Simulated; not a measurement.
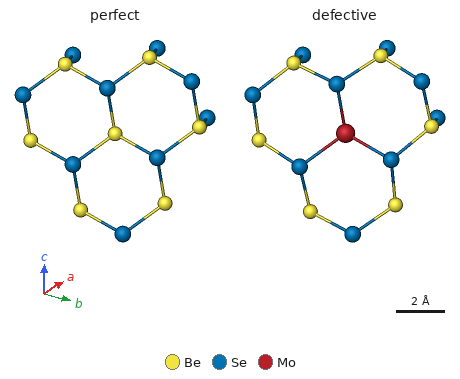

Left: perfect BeSe. Right: the same region with one point defect, after relaxing the atoms in a supercell of 64 sites. Style: ball-and-stick. Shown: the atoms within 5.4 Å of one point, in a slice 4.2 Å thick across the line of sight, from a free direction.

Method: DFT, PBEsol, PAW, plane waves. (plane-wave cutoff 420 eV; k-point mesh 1 × 1 × 1; mesh shifted by (0.25, 0.25, 0.25); collinear spin) Fermi-Dirac smearing of 0.01 eV. A uniform background neutralises the charged cell. The axes drawn are those of the host's conventional cell.

Which defect is it?

A beryllium atom is replaced by molybdenum.

The charge state of the cell is +1.

What does the relaxation do around it?

In the host the Be atom has 4 Se at 2.22 Å; the Mo atom ends with 4 Se at 2.41 to 2.42 Å. Of the host's atoms, a selenium atom moves furthest from its site, by 0.20 Å. The cell's net moment is 1.00 μB.

Limits of the set-up: the cell is charged, on a uniform background, and energies carry no finite-size correction.

Cost: the PBEsol relaxation behind this (64 atoms in its input) needed 11 s on one NVIDIA GB200 GPU, with 8 threads of Arm Neoverse V2. The machine was shared, so the time is rough. The program was a development build.
